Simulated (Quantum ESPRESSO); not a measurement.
## Projected density-of-states run, with input and output: WS$_{2}$ (part 2 of 2)

Continued. System: WS$_{2}$ (P-3m1, 3 atoms in the cell). Method: Kohn-Sham DFT of a periodic cell, PBE, DFT+U, JTH 2.0 PBE, no spin polarisation (Quantum ESPRESSO 7.5); cutoff 489.81 eV, 3×3×2 k-mesh, Gaussian smearing of 0.05 eV. The structure was built on a prototype by a generator; it need not be a known phase.

Geometry of the input (Å; fractional positions):
```
3.5782  0.0000  0.0000
-1.7891  3.0988  0.0000
0.0000  0.0000  5.7724
W  0.0000  0.0000  0.0000
S  0.3333  0.6667  0.2520
S  0.6667  0.3333  0.7480
```

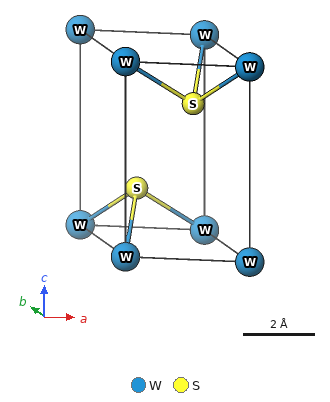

**Figure 1.** The input geometry (ball-and-stick view of the cell of the calculation, seen slightly off an axis).

**Log, continued**
```
     iteration # 11     ecut=    36.00 Ry     beta= 0.30
     Davidson diagonalization with overlap
     ethr =  1.14E-06,  avg # of iterations =  1.0

     negative rho (up, down):  1.183E-01 0.000E+00

     total energy              =    -892.33065947 Ry
     estimated scf accuracy    <       0.00025699 Ry

     iteration # 12     ecut=    36.00 Ry     beta= 0.30
     Davidson diagonalization with overlap
     ethr =  9.88E-07,  avg # of iterations =  1.1

     negative rho (up, down):  1.183E-01 0.000E+00

     total energy              =    -892.33074561 Ry
     estimated scf accuracy    <       0.00018316 Ry

     iteration # 13     ecut=    36.00 Ry     beta= 0.30
     Davidson diagonalization with overlap
     ethr =  7.04E-07,  avg # of iterations =  1.0

     negative rho (up, down):  1.183E-01 0.000E+00

     total energy              =    -892.33076572 Ry
     estimated scf accuracy    <       0.00018740 Ry

     iteration # 14     ecut=    36.00 Ry     beta= 0.30
     Davidson diagonalization with overlap
     ethr =  7.04E-07,  avg # of iterations =  1.2

     negative rho (up, down):  1.183E-01 0.000E+00

     total energy              =    -892.33088283 Ry
     estimated scf accuracy    <       0.00015261 Ry

     iteration # 15     ecut=    36.00 Ry     beta= 0.30
     Davidson diagonalization with overlap
     ethr =  5.87E-07,  avg # of iterations =  1.1

     negative rho (up, down):  1.183E-01 0.000E+00

     total energy              =    -892.33091572 Ry
     estimated scf accuracy    <       0.00006320 Ry

     iteration # 16     ecut=    36.00 Ry     beta= 0.30
     Davidson diagonalization with overlap
     ethr =  2.43E-07,  avg # of iterations =  1.7

     negative rho (up, down):  1.183E-01 0.000E+00

     total energy              =    -892.33101016 Ry
     estimated scf accuracy    <       0.00000802 Ry

     iteration # 17     ecut=    36.00 Ry     beta= 0.30
     Davidson diagonalization with overlap
     ethr =  3.08E-08,  avg # of iterations =  2.0

     negative rho (up, down):  1.183E-01 0.000E+00

     total energy              =    -892.33102381 Ry
     estimated scf accuracy    <       0.00000205 Ry

     iteration # 18     ecut=    36.00 Ry     beta= 0.30
     Davidson diagonalization with overlap
     ethr =  7.88E-09,  avg # of iterations =  2.1

     negative rho (up, down):  1.183E-01 0.000E+00

     total energy              =    -892.33102792 Ry
     estimated scf accuracy    <       0.00000033 Ry

     iteration # 19     ecut=    36.00 Ry     beta= 0.30
     Davidson diagonalization with overlap
     ethr =  1.27E-09,  avg # of iterations =  2.4

     negative rho (up, down):  1.183E-01 0.000E+00

     End of self-consistent calculation

     =================== HUBBARD OCCUPATIONS ===================
     ------------------------ ATOM    1 ------------------------
     Tr[ns(  1)] =   4.22594
     eigenvalues:
       0.137  0.301  0.395  0.554  0.727
     eigenvectors (columns):
      -0.919  0.303 -0.000 -0.252 -0.000
       0.000 -0.000 -0.662  0.000 -0.749
       0.193 -0.211 -0.000 -0.958 -0.000
      -0.343 -0.929 -0.000  0.136  0.000
      -0.000  0.000 -0.749 -0.000  0.662
     occupation matrix ns (before diag.):
       0.178  0.000  0.090 -0.060 -0.000
       0.000  0.581  0.000 -0.000 -0.165
       0.090  0.000  0.527 -0.022 -0.000
      -0.060 -0.000 -0.022  0.286  0.000
      -0.000 -0.165 -0.000  0.000  0.540

     Number of occupied Hubbard levels =    4.2259

          k = 0.0000 0.0000 0.0000 (  1557 PWs)   bands (ev):

   -66.6126 -30.9153 -30.6027 -30.5187  -5.4656  -3.6580   3.0245   4.7180
     5.0004   6.6608   7.8405   7.8630   7.8909   8.0369  10.4131  12.1275
    12.3192  13.2771  13.6401  17.2057  17.2796  20.5931  21.3762

          k = 0.0000 0.0000-0.3099 (  1592 PWs)   bands (ev):

   -66.6104 -30.9154 -30.6028 -30.5187  -5.1712  -4.1489   4.4294   4.7652
     5.0465   5.9184   6.6169   7.6764   7.7256   7.8853  10.7261  12.5561
    12.7764  14.1152  15.1665  17.2137  17.2839  18.0331  19.2566

          k = 0.0000 0.3849 0.0000 (  1569 PWs)   bands (ev):

   -66.6092 -30.9501 -30.6224 -30.5350  -4.4118  -3.6958   3.5120   4.6494
     4.6794   4.9274   6.0617   6.7350   7.8013   8.5764  11.4953  12.4341
    12.6606  14.6557  15.3021  17.0322  17.8788  18.2897  18.7691

          k = 0.0000 0.3849-0.3099 (  1576 PWs)   bands (ev):

   -66.6106 -30.9502 -30.6222 -30.5350  -4.2274  -3.9091   3.4052   3.9546
     4.8053   5.8369   6.2154   6.8215   7.7306   8.6657  11.5674  12.0472
    12.4525  14.0371  14.6629  16.8998  19.0068  19.1154  19.4092

          k = 0.3333 0.1925 0.0000 (  1569 PWs)   bands (ev):

   -66.6094 -30.9262 -30.6152 -30.5665  -4.4083  -3.6800   3.1187   4.5077
     4.5666   4.9330   6.2601   6.6240   7.6878   9.8450  10.9982  12.4470
    12.5714  14.6244  15.3058  17.0158  17.9067  18.2686  18.8035

          k = 0.3333 0.1925-0.3099 (  1576 PWs)   bands (ev):

   -66.6106 -30.9263 -30.6150 -30.5664  -4.2212  -3.8959   2.9980   3.9027
     4.7725   5.6671   6.4903   6.8121   7.4332   9.9055  11.1716  12.0963
    12.2390  14.0517  14.6499  16.8904  19.0116  19.1706  19.3744

          k = 0.3333 0.5774 0.0000 (  1572 PWs)   bands (ev):

   -66.6089 -30.9441 -30.6187 -30.5797  -3.6966  -3.6935   3.4111   3.5328
     3.8565   5.3749   5.6193   6.0039   9.0313   9.8686  10.9293  11.8503
    11.9074  14.0088  17.3430  17.4232  17.7628  19.0263  19.3154

          k = 0.3333 0.5774-0.3099 (  1590 PWs)   bands (ev):

   -66.6096 -30.9441 -30.6187 -30.5797  -3.6952  -3.6903   3.3811   3.6532
     3.8679   5.3709   5.7828   5.7896   8.5252   9.6439  10.8636  12.6550
    12.7384  15.6718  15.9829  16.0252  16.4494  19.0267  19.0677

          k = 0.3333-0.1925 0.0000 (  1569 PWs)   bands (ev):

   -66.6094 -30.9262 -30.6153 -30.5664  -4.4083  -3.6800   3.1188   4.5077
     4.5666   4.9331   6.2599   6.6240   7.6874   9.8449  10.9984  12.4472
    12.5713  14.6245  15.3058  17.0158  17.9067  18.2687  18.8035

          k = 0.3333-0.1925-0.3099 (  1576 PWs)   bands (ev):

   -66.6106 -30.9263 -30.6151 -30.5663  -4.2212  -3.8960   2.9981   3.9027
     4.7725   5.6674   6.4901   6.8121   7.4329   9.9054  11.1716  12.0963
    12.2393  14.0517  14.6499  16.8904  19.0116  19.1706  19.3744

     the Fermi energy is     8.5508 ev

!    total energy              =    -892.33102851 Ry
     total all-electron energy =      -892.331029 Ry
     estimated scf accuracy    <       0.00000006 Ry
     smearing contrib. (-TS)   =      -0.00035596 Ry
     internal energy E=F+TS    =    -892.33067255 Ry

     The total energy is F=E-TS. E is the sum of the following terms:
     one-electron contribution =     -70.74090182 Ry
     hartree contribution      =      50.70845417 Ry
     xc contribution           =     -40.04422184 Ry
     ewald contribution        =    -119.96326044 Ry
     Hubbard energy            =       0.52107237 Ry
     one-center paw contrib.   =    -712.81181499 Ry

     convergence has been achieved in  19 iterations

     negative rho (up, down):  1.183E-01 0.000E+00

     Forces acting on atoms (cartesian axes, Ry/au):

     atom    1 type  1   force =    -0.00000108   -0.00001079   -0.00001369
     atom    2 type  2   force =    -0.00000350   -0.00339459   -0.03497777
     atom    3 type  2   force =     0.00000458    0.00340539    0.03499146

     Total force =     0.049709     Total SCF correction =     0.000269

=------------------------------------------------------------------------------=
   JOB DONE.
=------------------------------------------------------------------------------=
```

**File occup.txt**
```
 0.0000  0.0000  0.0000  0.0000  0.0000
 0.0000  1.0000  0.0000  0.0000  0.0000
 0.0000  0.0000  0.0000  0.0000  0.0000
 0.0000  0.0000  0.0000  0.0000  0.0000
 0.0000  0.0000  0.0000  0.0000  0.0000
 0.0000  0.0000  0.0000  0.0000  0.0000
 0.0000  0.0000  0.0000  0.0000  0.0000
 0.0000  0.0000  0.0000  0.0000  0.0000
 0.0000  0.0000  0.0000  0.0000  0.0000
 0.0000  0.0000  0.0000  0.0000  0.0000
 0.0000  0.0000  0.0000  0.0000  0.0000
 0.0000  0.0000  0.0000  0.0000  0.0000
 0.0000  0.0000  0.0000  0.0000  0.0000
 0.0000  0.0000  0.0000  0.0000  0.0000
 0.0000  0.0000  0.0000  0.0000  0.0000
```

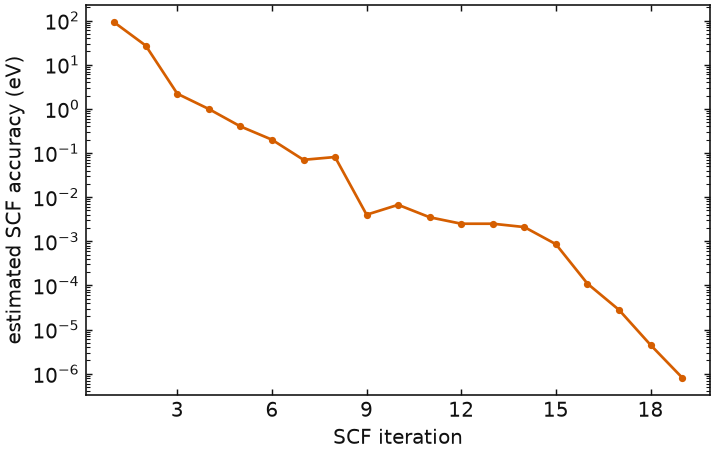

**Figure 2.** Convergence of the self-consistent field: estimated SCF accuracy against the iteration. The field takes 19 iterations in all.

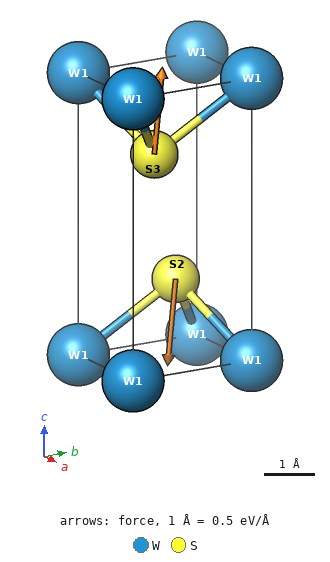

**Figure 3.** Forces on the atoms as orange arrows (ball-and-stick view of the cell of the calculation, seen slightly off an axis; atoms are numbered from 1 in the order of the input). The largest act on S2, S3 (0.90 eV/Å). 

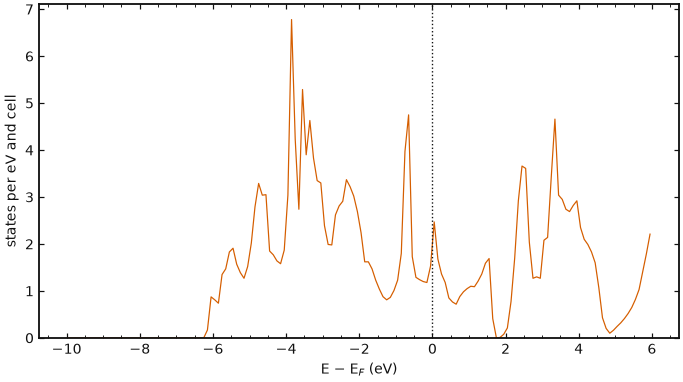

**Figure 4.** Density of states from the levels on the mesh of the run, whose fine structure reflects that mesh, with energies from the Fermi level of the run. At the top of the window the curve may fall because the computed bands end.

**Summary**

```json
{"quantity": "outcome", "value": "converged"}
{"quantity": "space group (tolerance 0.01 Å)", "value": "P-3m1 (164)"}
{"quantity": "electrons treated", "value": "26"}
{"quantity": "free energy", "value": "−12140.7821 eV"}
{"quantity": "Fermi energy", "value": "8.551 eV"}
{"quantity": "gap on the k-point mesh", "value": "none (metallic)"}
{"quantity": "largest force (length of the vector)", "value": "0.904 eV/Å"}
{"quantity": "hardware", "value": "1 thread of Arm Neoverse V1, 24 GiB of memory available, shared host"}
{"quantity": "wall time", "value": "41 s"}
{"quantity": "peak memory", "value": "0.13 GiB"}
```

**Remarks**

Notes on the run: negative rho. Points of doubt noted for this run: coarse mesh. Spin–orbit coupling is left out, which matters for W. The k-point mesh may be coarse for a cell of this size, so the results may not be converged.
